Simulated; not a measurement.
# Field-gradient calculation of Cu$_{8}$SiSe$_{6}$ (part 2 of 3)

Cu$_{8}$SiSe$_{6}$ (Pmn2₁, 30 atoms in the cell); DFT, r2SCAN, plane-wave PAW, default files, scalar-relativistic, no spin polarisation; cutoff 500 eV, 4×4×3 k-mesh, Fermi–Dirac smearing of 0.01 eV. It belongs to a series of runs on one base structure; here: functional r2SCAN at the relaxed positions.

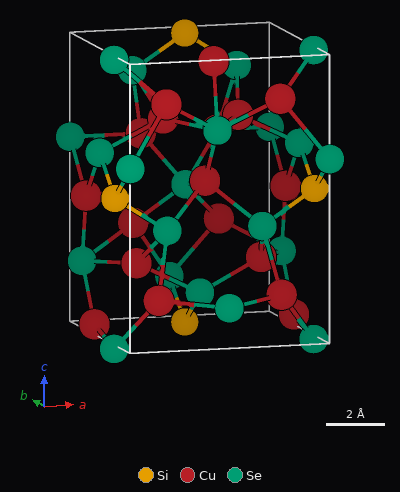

The structure as given in the input (ball-and-stick view of the cell of the calculation, seen slightly off an axis).

**Output, continued**
```
--- PAW observables at the nuclei: V_zz in 10²¹ V/m², potentials from the cell's mean, atoms counted from 1 ---
  atom   1  Si V_zz =    +0.822074   η = 0.2990   by run symmetry: allowed
            electrostatic potential = -1359.589747 V   contact ρ = 12789.423530 e/Å³
  atom   2  Si V_zz =    +0.822074   η = 0.2990   by run symmetry: allowed
            electrostatic potential = -1359.589747 V   contact ρ = 12789.423530 e/Å³
  atom   3  Cu V_zz =    +4.827331   η = 0.4947   by run symmetry: allowed   C_q = -25.6794 MHz
            electrostatic potential = -3757.760756 V   contact ρ = 147408.352738 e/Å³
  atom   4  Cu V_zz =    +4.827331   η = 0.4947   by run symmetry: allowed   C_q = -25.6794 MHz
            electrostatic potential = -3757.760756 V   contact ρ = 147408.352738 e/Å³
  atom   5  Cu V_zz =    +4.827331   η = 0.4947   by run symmetry: allowed   C_q = -25.6794 MHz
            electrostatic potential = -3757.760756 V   contact ρ = 147408.352738 e/Å³
  atom   6  Cu V_zz =    +4.827331   η = 0.4947   by run symmetry: allowed   C_q = -25.6794 MHz
            electrostatic potential = -3757.760756 V   contact ρ = 147408.352738 e/Å³
  atom   7  Cu V_zz =    +2.370988   η = 0.6868   by run symmetry: allowed   C_q = -12.6127 MHz
            electrostatic potential = -3757.787802 V   contact ρ = 147405.981648 e/Å³
  atom   8  Cu V_zz =    +2.370988   η = 0.6868   by run symmetry: allowed   C_q = -12.6127 MHz
            electrostatic potential = -3757.787802 V   contact ρ = 147405.981648 e/Å³
  atom   9  Cu V_zz =    +2.370988   η = 0.6868   by run symmetry: allowed   C_q = -12.6127 MHz
            electrostatic potential = -3757.787802 V   contact ρ = 147405.981648 e/Å³
  atom  10  Cu V_zz =    +2.370988   η = 0.6868   by run symmetry: allowed   C_q = -12.6127 MHz
            electrostatic potential = -3757.787802 V   contact ρ = 147405.981648 e/Å³
  atom  11  Cu V_zz =    +3.971104   η = 0.9533   by run symmetry: allowed   C_q = -21.1246 MHz
            electrostatic potential = -3757.724953 V   contact ρ = 147409.480404 e/Å³
  atom  12  Cu V_zz =    +3.971104   η = 0.9533   by run symmetry: allowed   C_q = -21.1246 MHz
            electrostatic potential = -3757.724953 V   contact ρ = 147409.480404 e/Å³
  atom  13  Cu V_zz =    +4.225834   η = 0.0579   by run symmetry: allowed   C_q = -22.4796 MHz
            electrostatic potential = -3757.686798 V   contact ρ = 147408.964164 e/Å³
  atom  14  Cu V_zz =    +4.225834   η = 0.0579   by run symmetry: allowed   C_q = -22.4796 MHz
            electrostatic potential = -3757.686798 V   contact ρ = 147408.964164 e/Å³
  atom  15  Cu V_zz =    +4.225834   η = 0.0579   by run symmetry: allowed   C_q = -22.4796 MHz
            electrostatic potential = -3757.686798 V   contact ρ = 147408.964164 e/Å³
  atom  16  Cu V_zz =    +4.225834   η = 0.0579   by run symmetry: allowed   C_q = -22.4796 MHz
            electrostatic potential = -3757.686798 V   contact ρ = 147408.964164 e/Å³
  atom  17  Cu V_zz =    -2.376236   η = 0.6159   by run symmetry: allowed   C_q = +12.6406 MHz
            electrostatic potential = -3757.787757 V   contact ρ = 147408.097656 e/Å³
  atom  18  Cu V_zz =    -2.376236   η = 0.6159   by run symmetry: allowed   C_q = +12.6406 MHz
            electrostatic potential = -3757.787757 V   contact ρ = 147408.097656 e/Å³
  atom  19  Se V_zz =   +16.054630   η = 0.2088   by run symmetry: allowed
            electrostatic potential = -4712.248088 V   contact ρ = 262657.361663 e/Å³
  atom  20  Se V_zz =   +16.054630   η = 0.2088   by run symmetry: allowed
            electrostatic potential = -4712.248088 V   contact ρ = 262657.361663 e/Å³
  atom  21  Se V_zz =    +6.699996   η = 0.0127   by run symmetry: allowed
            electrostatic potential = -4711.635163 V   contact ρ = 262655.970556 e/Å³
  atom  22  Se V_zz =    +6.699996   η = 0.0127   by run symmetry: allowed
            electrostatic potential = -4711.635163 V   contact ρ = 262655.970556 e/Å³
  atom  23  Se V_zz =   +16.098698   η = 0.2126   by run symmetry: allowed
            electrostatic potential = -4712.040425 V   contact ρ = 262655.996864 e/Å³
  atom  24  Se V_zz =   +16.098698   η = 0.2126   by run symmetry: allowed
            electrostatic potential = -4712.040425 V   contact ρ = 262655.996864 e/Å³
  atom  25  Se V_zz =   +16.098698   η = 0.2126   by run symmetry: allowed
            electrostatic potential = -4712.040425 V   contact ρ = 262655.996864 e/Å³
  atom  26  Se V_zz =   +16.098698   η = 0.2126   by run symmetry: allowed
            electrostatic potential = -4712.040425 V   contact ρ = 262655.996864 e/Å³
  atom  27  Se V_zz =   +14.495127   η = 0.1293   by run symmetry: allowed
            electrostatic potential = -4712.062551 V   contact ρ = 262655.980152 e/Å³
  atom  28  Se V_zz =   +14.495127   η = 0.1293   by run symmetry: allowed
            electrostatic potential = -4712.062551 V   contact ρ = 262655.980152 e/Å³
  atom  29  Se V_zz =    +4.826254   η = 0.2853   by run symmetry: allowed
            electrostatic potential = -4712.192684 V   contact ρ = 262649.620361 e/Å³
  atom  30  Se V_zz =    +4.826254   η = 0.2853   by run symmetry: allowed
            electrostatic potential = -4712.192684 V   contact ρ = 262649.620361 e/Å³
--- Band table (eV; the first three rows and the last of 18) ---
  k-point 0: bands = ["-104.9070", "-104.9070", "-104.9061", "-104.9061", "-104.8717", "-104.8717", "-104.8414", "-104.8414", "-104.8407", "-104.8407", ... 93 levels left out ..., "-38.0759", "-37.9993", "-37.9993", "-37.9658", "-37.9658", "-37.9581", "-37.9581", "-37.9453", "-37.9453", "-37.9403", "-37.9403", "-37.9357", "-37.9357", "-37.9163", "-37.9163", "-37.9153", "-37.9153", "-37.8900", "-37.8900", "-37.8876", "-37.8876", "-4.7986", "-4.3720", "-3.8346", "-3.6307", "-3.6104", "-3.3079", "-3.2830", "-3.2332",
      "-3.1553", "-3.1103", "-3.0947", "-3.0833", "1.6988", "2.6935", "4.2008", "4.2738", "4.3522", "4.5314", "4.6258", "4.6814", "5.0135", "5.2075", "5.4437", "5.4620", "5.4879", "5.5014", "5.6976", "5.7279", "5.8608", "6.1281", "6.1915", "6.2533", "6.2741", "6.3416", "6.3556", "6.4186", "6.5426", "6.6463", "6.6854", "6.7674", "7.0080", "7.1909", "7.2692", "7.2778", "7.3841", "7.4024", "7.4117", "7.5030",
      "7.8228", "7.9660", "7.9768", "8.0506", "8.0832", "8.0922", "8.1144", "8.2275", "8.2369", "8.2410", "8.2456", "8.2861", "8.2901", "8.3111", "8.3165", "8.3176", "8.3435", "8.3683", "8.3772", "8.4329", "8.4709", "8.5031", "8.5135", "8.5354", "8.5606", "8.6020", "8.6098", "8.6367", "8.6565", "8.6597", "8.6824", "8.7123", "8.7165", "8.7298", "8.7473", "8.8027", "8.8282", "8.8283", "8.8318", "8.8412",
      "8.8582", "8.8674", "8.8771", "8.8967", "8.9189", "8.9357", "8.9415", "8.9638", "8.9832", "8.9839", "8.9857", "9.0375", "9.0464", "9.0464", "9.0837", "9.1078", "9.1220", "9.1600", "9.1968", "9.2014", "9.2278", "9.2338", "9.3057", "9.3289", "9.3291", "9.5197", "9.5231", "9.5945", "9.6156", "9.7362", "9.7427", "9.8874", "10.0883", "10.2966", "10.4029", "10.5351", "10.6229", "10.6441", "10.6870", "10.7671",
      "11.4887", "12.1298", "12.8087", "13.1139", "13.1485", "13.2928", "13.3779", "13.5279", "13.6920", "13.9557", "13.9845", "14.2888", "14.4600", "14.4970", "14.4974", "14.5150", "14.7744", "14.8969", "14.9484", "15.0634", "15.3746", "15.9627", "15.9715", "16.0736", "16.1603", "16.3662", "16.5299", "16.8231", "16.8377", "16.8810", "16.9944", "17.0875", "17.3459", "17.5963", "17.7012", "17.7622", "17.9249", "18.0791", "18.2208", "18.3302",
      "18.3410", "18.5108", "18.5160", "18.5914", "18.6187", "18.8147", "18.8980", "19.0763", "19.1834", "19.3916", "19.4996"]
  k-point 1: bands = ["-104.9070", "-104.9070", "-104.9061", "-104.9061", "-104.8717", "-104.8717", "-104.8414", "-104.8414", "-104.8407", "-104.8407", ... 93 levels left out ..., "-38.0759", "-37.9993", "-37.9993", "-37.9658", "-37.9658", "-37.9581", "-37.9581", "-37.9453", "-37.9453", "-37.9403", "-37.9403", "-37.9357", "-37.9357", "-37.9163", "-37.9163", "-37.9153", "-37.9153", "-37.8900", "-37.8900", "-37.8876", "-37.8876", "-4.7232", "-4.5266", "-3.7084", "-3.6447", "-3.5476", "-3.3366", "-3.3017", "-3.2892",
      "-3.1334", "-3.1238", "-3.1078", "-3.0746", "1.9037", "2.3859", "4.2667", "4.2977", "4.3154", "4.4619", "4.6256", "4.6598", "4.9052", "5.0889", "5.4919", "5.6074", "5.6378", "5.7551", "5.7773", "5.8153", "5.9742", "6.0095", "6.1132", "6.1461", "6.1755", "6.3517", "6.3631", "6.4314", "6.6773", "6.7262", "6.7499", "6.8865", "6.9731", "7.0194", "7.1317", "7.1797", "7.3359", "7.3553", "7.4066", "7.4565",
      "7.8724", "7.9464", "7.9955", "8.0508", "8.1014", "8.1200", "8.1318", "8.1961", "8.2435", "8.2442", "8.2508", "8.2671", "8.2856", "8.3048", "8.3276", "8.3289", "8.3673", "8.4008", "8.4104", "8.4430", "8.4501", "8.4513", "8.4526", "8.5386", "8.5478", "8.5839", "8.6318", "8.6367", "8.6447", "8.6677", "8.6763", "8.7317", "8.7334", "8.7338", "8.7449", "8.7571", "8.7661", "8.8006", "8.8301", "8.8301",
      "8.8517", "8.8559", "8.8765", "8.8954", "8.9110", "8.9355", "8.9360", "8.9606", "8.9616", "8.9672", "9.0058", "9.0165", "9.0362", "9.0768", "9.0802", "9.0834", "9.1331", "9.1602", "9.2124", "9.2453", "9.2750", "9.2994", "9.3028", "9.3299", "9.3749", "9.3825", "9.4233", "9.5116", "9.7768", "9.8620", "9.8747", "9.9112", "10.1388", "10.2716", "10.2942", "10.3231", "10.3810", "10.5624", "10.6455", "10.6549",
      "12.0370", "12.5651", "12.6616", "12.8007", "13.2853", "13.5991", "13.6660", "13.7030", "13.7406", "13.8398", "14.0027", "14.2888", "14.3093", "14.5068", "14.6438", "14.7087", "14.7927", "15.0730", "15.1470", "15.2532", "15.3812", "15.6605", "15.7006", "15.9536", "15.9993", "16.1783", "16.3628", "16.3763", "16.4692", "16.5831", "16.7438", "16.9674", "17.0058", "17.1351", "17.2590", "17.4283", "17.8808", "17.8835", "17.9382", "18.0465",
      "18.4052", "18.4832", "18.5219", "18.6600", "19.0706", "19.2017", "19.2362", "19.3949", "19.5987", "19.6460", "19.7922"]
  k-point 2: bands = ["-104.9070", "-104.9070", "-104.9061", "-104.9061", "-104.8717", "-104.8717", "-104.8414", "-104.8414", "-104.8407", "-104.8407", ... 93 levels left out ..., "-38.0759", "-37.9993", "-37.9993", "-37.9658", "-37.9658", "-37.9581", "-37.9581", "-37.9453", "-37.9453", "-37.9403", "-37.9403", "-37.9357", "-37.9357", "-37.9163", "-37.9163", "-37.9153", "-37.9153", "-37.8900", "-37.8900", "-37.8876", "-37.8876", "-4.7186", "-4.3872", "-3.7833", "-3.6576", "-3.6411", "-3.3030", "-3.2863", "-3.2852",
      "-3.2471", "-3.1650", "-3.0793", "-3.0418", "1.9304", "2.6683", "4.3148", "4.3433", "4.3759", "4.5747", "4.6379", "4.8069", "4.9011", "5.0228", "5.1012", "5.2274", "5.3467", "5.6223", "5.8492", "5.9305", "6.0608", "6.1109", "6.1154", "6.2779", "6.4356", "6.4514", "6.4771", "6.4922", "6.6578", "6.6954", "6.7225", "6.7436", "6.9422", "6.9849", "7.0799", "7.1177", "7.1832", "7.2695", "7.4026", "7.4788",
      "7.8796", "8.0009", "8.0113", "8.0449", "8.0588", "8.0942", "8.1239", "8.2014", "8.2023", "8.2272", "8.2516", "8.2745", "8.3055", "8.3410", "8.3692", "8.3773", "8.3798", "8.3876", "8.4365", "8.4484", "8.4645", "8.5036", "8.5066", "8.5669", "8.5724", "8.6095", "8.6296", "8.6403", "8.6409", "8.6498", "8.6888", "8.6920", "8.7033", "8.7390", "8.7528", "8.7724", "8.7762", "8.8222", "8.8364", "8.8503",
      "8.8673", "8.8702", "8.8797", "8.9003", "8.9078", "8.9125", "8.9334", "8.9524", "8.9582", "8.9747", "8.9898", "8.9924", "9.0043", "9.0366", "9.0815", "9.1100", "9.1346", "9.1704", "9.1791", "9.2157", "9.2633", "9.2640", "9.3065", "9.3193", "9.4185", "9.4275", "9.5435", "9.6045", "9.6430", "9.7016", "9.8200", "9.9523", "10.0802", "10.0929", "10.1925", "10.3661", "10.3927", "10.5882", "10.6118", "10.6708",
      "12.0489", "12.6016", "12.7721", "13.2689", "13.3142", "13.3808", "13.4771", "13.6458", "13.7637", "13.8438", "13.9453", "14.0786", "14.1465", "14.4510", "14.4800", "14.6490", "14.7813", "15.0931", "15.2270", "15.3109", "15.5194", "15.5687", "15.7020", "15.7998", "15.9083", "16.0912", "16.3486", "16.4477", "16.7331", "16.8102", "16.8669", "17.0360", "17.2533", "17.2935", "17.5257", "17.5877", "17.7344", "17.8040", "17.9766", "18.1012",
      "18.3241", "18.5362", "18.6838", "18.8386", "19.0877", "19.1149", "19.2114", "19.3905", "19.5321", "19.6199", "19.7752"]
  k-point 17: bands = ["-104.9070", "-104.9070", "-104.9061", "-104.9061", "-104.8717", "-104.8717", "-104.8414", "-104.8414", "-104.8407", "-104.8407", ... 93 levels left out ..., "-38.0759", "-37.9993", "-37.9993", "-37.9658", "-37.9658", "-37.9581", "-37.9581", "-37.9453", "-37.9453", "-37.9403", "-37.9403", "-37.9357", "-37.9357", "-37.9163", "-37.9163", "-37.9153", "-37.9153", "-37.8900", "-37.8900", "-37.8876", "-37.8876", "-4.3726", "-4.3726", "-3.8093", "-3.8093", "-3.6784", "-3.6784", "-3.3033", "-3.3033",
      "-3.1774", "-3.1774", "-3.0614", "-3.0614", "2.6700", "2.6700", "4.3927", "4.3927", "4.5238", "4.5238", "4.8411", "4.8411", "4.8696", "4.8696", "5.1315", "5.1315", "5.6967", "5.6967", "5.8130", "5.8130", "5.9904", "5.9904", "6.1411", "6.1411", "6.2603", "6.2603", "6.5277", "6.5277", "6.6464", "6.6464", "6.7016", "6.7016", "6.8607", "6.8607", "6.9860", "6.9860", "7.0958", "7.0958", "7.1847", "7.1847",
      "7.9586", "7.9586", "8.0379", "8.0379", "8.1605", "8.1605", "8.1954", "8.1954", "8.2200", "8.2200", "8.2501", "8.2501", "8.3147", "8.3147", "8.3438", "8.3438", "8.4044", "8.4044", "8.4330", "8.4330", "8.4947", "8.4947", "8.5288", "8.5288", "8.5827", "8.5827", "8.6406", "8.6406", "8.6870", "8.6870", "8.6998", "8.6998", "8.7360", "8.7360", "8.7737", "8.7737", "8.7854", "8.7854", "8.8277", "8.8277",
      "8.8628", "8.8628", "8.8935", "8.8935", "8.9295", "8.9295", "8.9449", "8.9449", "8.9747", "8.9747", "9.0058", "9.0058", "9.0504", "9.0504", "9.0893", "9.0893", "9.1755", "9.1755", "9.1958", "9.1958", "9.3247", "9.3247", "9.4094", "9.4094", "9.5520", "9.5520", "9.6268", "9.6268", "9.7182", "9.7182", "9.7957", "9.7957", "9.9046", "9.9046", "10.1770", "10.1770", "10.2997", "10.2997", "10.4240", "10.4240",
      "12.8354", "12.8354", "12.9507", "12.9507", "13.2831", "13.2831", "13.4748", "13.4748", "13.8953", "13.8953", "14.2566", "14.2566", "14.4679", "14.4679", "14.5843", "14.5843", "14.8531", "14.8531", "15.0922", "15.0922", "15.3042", "15.3042", "15.7838", "15.7838", "16.0616", "16.0616", "16.4099", "16.4099", "16.6122", "16.6122", "16.8093", "16.8093", "16.9728", "16.9728", "17.8106", "17.8106", "17.9523", "17.9523", "18.3429", "18.3429",
      "18.4004", "18.4004", "18.8921", "18.8921", "19.1537", "19.1537", "19.4951", "19.4951", "19.6681", "19.6681", "20.0750"]
--- Löwdin populations: 30 sites ---
  site symbol       q [e]
     0     Si      3.4367
     1     Si      3.4367
     2     Cu     18.4877
     3     Cu     18.4877
     4     Cu     18.4877
     5     Cu     18.4877
     6     Cu     18.4800
     7     Cu     18.4800
     8     Cu     18.4800
     9     Cu     18.4800
    10     Cu     18.5179
    11     Cu     18.5179
    12     Cu     18.5112
    13     Cu     18.5112
    14     Cu     18.5112
    15     Cu     18.5112
    16     Cu     18.4695
    17     Cu     18.4695
    18     Se     16.5058
    19     Se     16.5058
    20     Se     16.6102
    21     Se     16.6102
    22     Se     16.4954
    23     Se     16.4954
    24     Se     16.4954
    25     Se     16.4954
    26     Se     16.5574
    27     Se     16.5574
    28     Se     16.6940
    29     Se     16.6940
  spilling = 0.005000 (of n_electrons = 504.000000)
```

**File populations.tsv**
```
# site	symbol	l	j	q
# orbitals = lowdin
# n_electrons = 504.000000
# spilling = 0.005000
0	Si	0_3S	-	1.147526
0	Si	1_3P	-	2.289159
1	Si	0_3S	-	1.147526
1	Si	1_3P	-	2.289159
2	Cu	0_3S	-	1.997564
2	Cu	0_4S	-	0.648700
2	Cu	1_3P	-	5.999173
2	Cu	2_3D	-	9.842284
3	Cu	0_3S	-	1.997564
3	Cu	0_4S	-	0.648700
3	Cu	1_3P	-	5.999173
3	Cu	2_3D	-	9.842284
4	Cu	0_3S	-	1.997564
4	Cu	0_4S	-	0.648700
4	Cu	1_3P	-	5.999173
4	Cu	2_3D	-	9.842284
5	Cu	0_3S	-	1.997564
5	Cu	0_4S	-	0.648700
5	Cu	1_3P	-	5.999173
5	Cu	2_3D	-	9.842284
6	Cu	0_3S	-	1.997720
6	Cu	0_4S	-	0.631120
6	Cu	1_3P	-	5.999190
6	Cu	2_3D	-	9.851948
7	Cu	0_3S	-	1.997720
7	Cu	0_4S	-	0.631120
7	Cu	1_3P	-	5.999190
7	Cu	2_3D	-	9.851948
8	Cu	0_3S	-	1.997720
8	Cu	0_4S	-	0.631120
8	Cu	1_3P	-	5.999190
8	Cu	2_3D	-	9.851948
9	Cu	0_3S	-	1.997720
9	Cu	0_4S	-	0.631120
9	Cu	1_3P	-	5.999190
9	Cu	2_3D	-	9.851948
10	Cu	0_3S	-	1.997606
10	Cu	0_4S	-	0.681645
10	Cu	1_3P	-	5.999280
10	Cu	2_3D	-	9.839393
11	Cu	0_3S	-	1.997606
11	Cu	0_4S	-	0.681645
11	Cu	1_3P	-	5.999280
11	Cu	2_3D	-	9.839393
12	Cu	0_3S	-	1.997536
12	Cu	0_4S	-	0.675481
12	Cu	1_3P	-	5.999183
12	Cu	2_3D	-	9.838979
13	Cu	0_3S	-	1.997536
13	Cu	0_4S	-	0.675481
13	Cu	1_3P	-	5.999183
13	Cu	2_3D	-	9.838979
14	Cu	0_3S	-	1.997536
14	Cu	0_4S	-	0.675481
14	Cu	1_3P	-	5.999183
14	Cu	2_3D	-	9.838979
15	Cu	0_3S	-	1.997536
15	Cu	0_4S	-	0.675481
15	Cu	1_3P	-	5.999183
15	Cu	2_3D	-	9.838979
16	Cu	0_3S	-	1.997571
16	Cu	0_4S	-	0.636579
16	Cu	1_3P	-	5.999020
16	Cu	2_3D	-	9.836361
17	Cu	0_3S	-	1.997571
17	Cu	0_4S	-	0.636579
17	Cu	1_3P	-	5.999020
17	Cu	2_3D	-	9.836361
18	Se	0_4S	-	1.798891
18	Se	1_4P	-	4.707142
18	Se	2_3D	-	9.999813
19	Se	0_4S	-	1.798891
19	Se	1_4P	-	4.707142
19	Se	2_3D	-	9.999813
20	Se	0_4S	-	1.822152
20	Se	1_4P	-	4.788175
20	Se	2_3D	-	9.999842
21	Se	0_4S	-	1.822152
21	Se	1_4P	-	4.788175
21	Se	2_3D	-	9.999842
```

Cost: the run behind this (30 atoms in its input) took 12 min on 4 threads of Arm Neoverse N1, with a peak memory of 5.8 GiB. The command was `dft run input.yaml --threads 4 --pin off --max-ram 8192MiB --backend cpu --events-out ev --progress --plain --runs-dir out`. The host was shared, and the program was a development build.
